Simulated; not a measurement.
# CdSe (Pm-3m): single point with HSE06

Aim: the single point of CdSe with HSE06.

All numbers are computed with an electronic-structure code; they aren't measurements. Logs are shortened: lines on timing, memory, paths and dates and some standing lists are left out, and cuts for length are marked.

### 1 Starting point

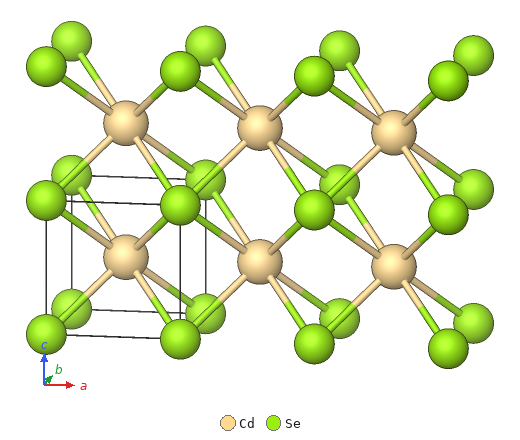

The structure, seen slightly off an axis (cadmium orange, selenium green).

The cell was built by a generator and needn't be a form met in nature.

### 2 Single point, HSE06, spin-orbit coupling, no magnetisation

input.yaml reads:

```yaml
crystal:
  lattice:
    - [3.55686, 0.0, 0.0]
    - [0.0, 3.55686, 0.0]
    - [0.0, 0.0, 3.55686]
  atoms:
    - { symbol: Cd, position: [0.5, 0.5, 0.5] }
    - { symbol: Se, position: [0.0, 0.0, 0.0] }
hamiltonian:
  xc: hse06
  pseudopotentials: { kind: paw_fr }
magnetization:
  noncollinear: true
  spin_orbit: true
kpoints:
  mp_grid: { grid: [4, 4, 4] }
scf:
  occupations: { method: fermi_dirac, width: 0.05 }
output:
  forces: true
  stress: true
  eigenvalues: true
```

Potentials or basis: built-in PAW.

Run with:

```bash
$ dft run input.yaml --threads 2 --pin off --max-ram 5632MiB --backend cpu --events-out ev --progress --plain --runs-dir out
```

The log of the run:

```text
Warning: output.stress: scf.convergence.dr2_threshold = 1e-7 eV (the SCF's general default) is looser than the 2e-10 eV advised for a printed stress (1e-10 eV for each atom of the cell: 2). What an SCF threshold leaves in a stress goes as its square root, and in the free energy as the threshold itself, and one threshold admits the most on a small cell: of the crystals measured, under no hybrid functional and no lock of the moments, on runs that ended without the residual-converged pass, on stresses that held no estimate of that error, the worst erred by over 100 MPa in a component at 1e-7 eV an atom and by under 5 at 1e-10. Set scf.convergence.dr2_threshold to 2e-10 eV or tighter. The threshold is an SCF's pass mark: one that does not reach it within its budget of iterations ends unconverged, or closes short of it on a stop that the run arms, and scf.convergence.dr2_threshold's page says what that costs each kind of run
Warning: output.stress: scf.exx.energy_threshold = 1e-6 eV is looser than the 2e-8 eV advised for a stress under a hybrid functional (1e-8 eV for each atom of the cell: 2). Every SCF of the exchange loop can meet its threshold on dr2 while the loop round them stops early: no threshold on dr2 bounds what that leaves in the stress. Set scf.exx.energy_threshold to 2e-8 eV or tighter. The threshold is the loop's pass mark: a loop that does not reach it within its budget of cycles ends unconverged, and scf.exx.energy_threshold's page has the law
Warning: RAYON_NUM_THREADS=2 ignored (pool sized by the plan → 2); use --threads N
Engine: dft, aarch64-unknown-linux-gnu
Pseudopotentials: kind: paw_fr
Pseudopotential: Cd, paw_fr, valence charge 20, recommended cutoff 420 eV (normal), Cd.paw#standard-fr
Pseudopotential: Se, paw_fr, valence charge 16, recommended cutoff 420 eV (normal), Se.paw#standard-fr
Functional definition: HSE06
  parameter a = 0.25
  parameter omega = 0.11/bohr
  exchange = pbe_x - a*pbe_x_sr(omega) + a*exact_x_sr(omega)
  correlation = pbe_c
non-collinear run that drives no moment, with spin-orbit: no starting moment large enough to seed its density (crystal.atoms[].spin), no starting occupations that ask for one, no magnetisation constraint and no magnetic field, so the semilocal B_xc is pinned to zero
Crystal: 2 atoms, lattice volume = 44.999 Å³
Basis set: ecut = 420 eV, 895 PW (Γ), exchange–correlation on 48×48×48 points (8 copies of the dense FFT grid, shifted against one another)
Bands: 44, of which v1, the nominal top of the filled ones, is band 36 counted from 1 (35 counted from 0)
Symmetry: 48 space group operations + 48 with time reversal
Magnetic group: BNS 221.93 (UNI 1595), of the structure as read, at distance tolerance 3.6e-5 Å
k-points: 10 of 64
Projection manifold: j_resolved (fully-relativistic pseudo-atomic orbitals)
Non-local potential: Cd, projectors of the file, l = 0: 3, l = 1: 4, l = 2: 4, l = 3: 2
Non-local potential: Se, projectors of the file, l = 0: 2, l = 1: 4, l = 2: 6, l = 3: 2
PAW form: soft (Blöchl's): semilocal exchange-correlation on the pseudo side does not see the compensation charge
PAW frozen core: Cd, regenerated for the run's functional, and the local potential with it (the file was generated under x = pbe(κ = 0.804, μ = 0.2195149727645171), c = pbe(β = 0.06672455060314922))
PAW frozen core: Se, regenerated for the run's functional, and the local potential with it (the file was generated under x = pbe(κ = 0.804, μ = 0.2195149727645171), c = pbe(β = 0.06672455060314922))
PAW one-centre angular grid: Cd, 590 points (default); XC on 96 Gauss nodes
PAW one-centre angular grid: Se, 590 points (default); XC on 193 of its mesh's 2701 points in the sphere
Initial density: superposition of atomic densities (chi_scale 0.1, normalization cell, long waves kept (reshape's long-wave potential 0.00 eV rms))
Initial wavefunctions: pseudopotential atomic-orbital guess
[... 51 lines left out ...]
Frozen-core exchange: fock
Harris-Foulkes:  -13727.045963 eV  (|F-HF|=3.57e-9)
Internal energy: -13727.029927 eV  (E = F + TS)
E sigma→0 (E₀):  -13727.037945 eV
Entropy (-TS):   -0.016036 eV (-8.018 meV/atom)
Fermi energy:    11.241849 eV
--- Per-component energies (eV) ---
  E_band       = -879.531625
  E_kinetic    = 622.786454
  E_local      = -5214.089432  (includes V_loc(G=0)·N_el)
  E_nonlocal   = -562.782587
  E_hartree    = 2512.740188
  E_xc         = -224.100918
  E_vxc        = -253.236278  (∫ρ·V_xc dr)
  E_exx        = -156.042767  (= α·E_x^exact, valence–valence)
  E_paw        = -5897.385123  (= ΣΔE_a)
  E_vpaw       = -185.605801  (= ΣTr[D̂ρ^β])
  E_aug_tail   = -0.000627  (compensation charges beyond the density's cutoff)
  E_ewald      = -4806.493227
  E_core_change = -1.661889  (= ΣΔE_core)
  E_smearing   = -0.016036  (= −TS)
  E_closure    = -0.000000  (closes the sum)
  Σ components = -13727.045963   (vs F -13727.045963, Δ=0.00e0)
--- Forces (eV/Å), atoms counted from 1 ---
  atom   1  Cd    -0.00000000    -0.00000000    -0.00000000
  atom   2  Se     0.00000000    -0.00000000     0.00000000
  max |Σ_I F_I| component: 7.10e-29 eV/Å
--- Stress (GPa, compression-positive) ---
       -1.589525       0.000000       0.000000
       -0.000000      -1.589525      -0.000000
        0.000000      -0.000000      -1.589525
  P = ⅓ Tr σ = -1.5895 GPa (-15.895 kbar)
--- Band table (eV; the first three rows and the last of 10) ---
  k-point 0: bands = ["-96.7810", "-96.7810", "-60.5962", "-60.5962", "-54.6992", "-54.6992", "-54.6992", "-54.6992", "-40.6547", "-40.6547", "-40.6547", "-40.6547", "-39.7396", "-39.7396", "-39.7396", "-39.7396", "-39.7395", "-39.7395", "-3.8559", "-3.8559", "0.6250", "0.6250", "0.6250", "0.6250", "1.3653", "1.3653", "1.3653", "1.3653", "1.5643", "1.5643", "9.3926", "9.3926", "9.9218", "9.9218", "9.9218", "9.9218", "10.0378", "10.0378", "17.9282", "17.9282", "17.9282", "17.9282", "22.3987", "22.3987"]
  k-point 1: bands = ["-96.7809", "-96.7809", "-60.5965", "-60.5965", "-54.7004", "-54.7004", "-54.6990", "-54.6990", "-40.6548", "-40.6548", "-40.6546", "-40.6546", "-39.7396", "-39.7396", "-39.7395", "-39.7395", "-39.7392", "-39.7392", "-3.4258", "-3.4258", "0.6288", "0.6288", "0.6619", "0.6619", "1.3425", "1.3425", "1.3492", "1.3492", "1.5085", "1.5085", "6.2371", "6.2371", "10.1552", "10.1552", "10.5523", "10.5523", "12.6742", "12.6742", "18.3007", "18.3007", "18.5283", "18.5283", "20.2849", "20.2849"]
  k-point 2: bands = ["-96.7809", "-96.7809", "-60.5968", "-60.5968", "-54.7018", "-54.7018", "-54.6989", "-54.6989", "-40.6548", "-40.6548", "-40.6545", "-40.6545", "-39.7398", "-39.7398", "-39.7395", "-39.7395", "-39.7389", "-39.7389", "-2.8780", "-2.8780", "0.6289", "0.6289", "0.6502", "0.6502", "1.2970", "1.2970", "1.3249", "1.3249", "1.4840", "1.4840", "4.5088", "4.5088", "10.8873", "10.8873", "11.3459", "11.3459", "14.5110", "14.5110", "16.0703", "16.0703", "18.4298", "18.4298", "18.6954", "18.6954"]
  k-point 9: bands = ["-96.7807", "-96.7807", "-60.5979", "-60.5979", "-54.7024", "-54.7024", "-54.7024", "-54.7024", "-40.6544", "-40.6544", "-40.6544", "-40.6544", "-39.7400", "-39.7400", "-39.7386", "-39.7386", "-39.7386", "-39.7386", "-1.5167", "-1.5167", "0.5082", "0.5082", "0.5082", "0.5082", "1.0073", "1.0073", "1.5726", "1.5726", "1.5726", "1.5726", "8.3666", "8.3666", "8.6905", "8.6905", "8.6905", "8.6905", "12.8435", "12.8435", "13.1888", "13.1888", "13.1888", "13.1888", "13.6595", "13.6595"]
```

Wall time 65 s (2 threads of Arm Neoverse V1, shared host); peak memory 1.2 GiB.

What came out:

```
Free energy            : -13727.0460 eV
Pressure               : -1.6 GPa
Band gap on the k mesh : none (metal or under the smearing width)
```

Caveat: the k mesh is coarse (spacing up to 0.44 Å⁻¹), so the values aren't converged, least of all with exact exchange; the PAW data sets come from PBE, with cores solved anew for the run's functional, which leaves a small shift of forces and pressure; the thresholds are loose for stress.
